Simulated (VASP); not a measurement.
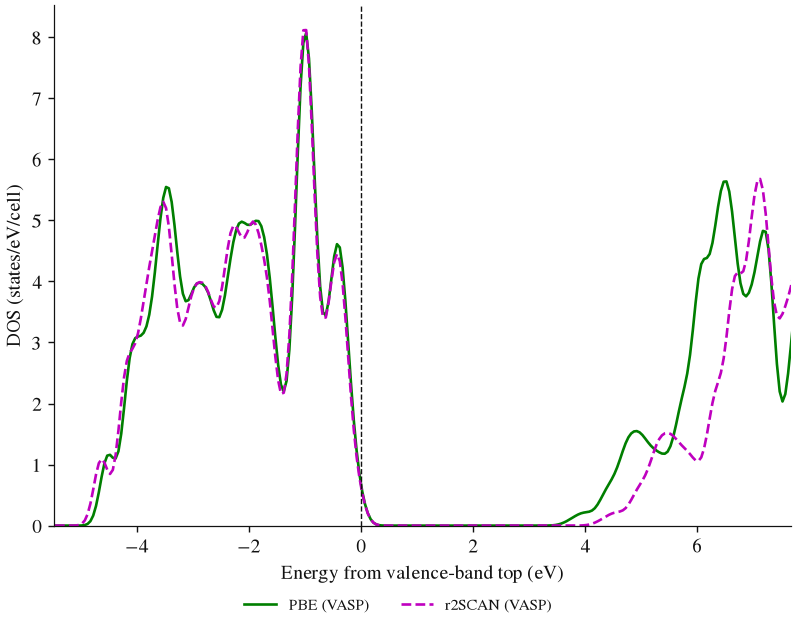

Total densities of states of SrHfO$_{3}$, space group P4/mmm, 5 atoms in the cell, cubic perovskite type, uniaxial (x) strain −4.0%, by two methods on the same cell. The curves are built from the levels of the k mesh with Gaussians 0.3 eV wide, which also blur the band edges. Each is counted from its own valence-band top.

Q: What changes from one method to the other?

A: PBE (VASP) gives a gap of 3.68 eV and r2SCAN (VASP) gives a gap of 4.23 eV.

Settings. PBE (VASP): DFT, PBE, plane waves, PAW, 6×6×6 k mesh, 520 eV cutoff, Fermi-Dirac smearing of 0.02 eV (VASP 6.6.1). r2SCAN (VASP): DFT, r2SCAN, plane waves, PAW, 6×6×6 k mesh, 520 eV cutoff (VASP 6.6.1).

Spin-orbit coupling is left out, which matters for Hf.
